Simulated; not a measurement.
SiGe (space group P6_3/mmc, No. 194). Coordinates: the geometry relaxed with DFT PBE, scalar-relativistic, plane waves, PAW; the starting structure was generated, so it need not be a known form of this composition.

```
Si Ge
1.0
     4.29403    0.00000    0.00000
    -2.14701    3.71874    0.00000
     0.00000    0.00000    4.97330
Si Ge
2 2
Direct
  0.00000 0.00000 0.25000
  0.00000 0.00000 0.75000
  0.33333 0.66667 0.25000
  0.66667 0.33333 0.75000
```

Bonds are taken as Ge–Si below 2.8 Å and Si–Si below 2.8 Å. The graph is simplified in the usual way: terminal and isolated atoms are pruned, two-connected atoms become edges.

Derive the underlying net.

The result is a binodal (3,5)-connected, three-periodic net: Ge is a 3-connected node; Si is a 5-connected node, in the ratio 1:1. It is a single net, without interpenetration.

| node | links | point symbol | coordination sequence |
| --- | --- | --- | --- |
| Ge | 3 | 6^3 | 3 12 27 50 |
| Si | 5 | 6^9.8 | 5 14 29 50 |

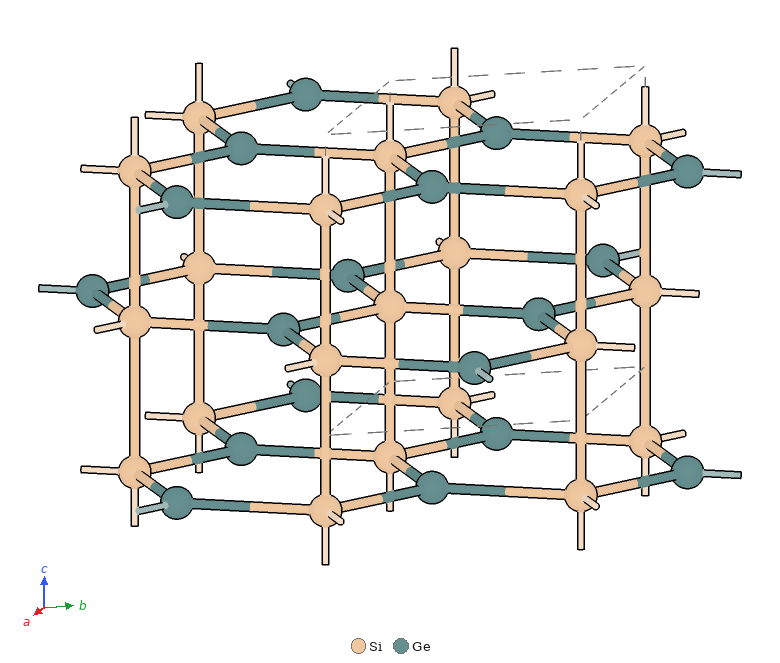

Nodes are coloured by element. Edges to nodes outside the piece are drawn as stubs.

Run time: the PBE cell relaxation behind this (4 atoms in its input) took 44 s (wall time) on one thread of Arm Neoverse V2, with a peak memory of 0.45 GiB. The command was `dft run input.yaml --threads 1 --pin off --max-ram 2048MiB --backend cpu --events-out ev --progress --plain --runs-dir out`. The host was shared with other jobs. The program was a development build.
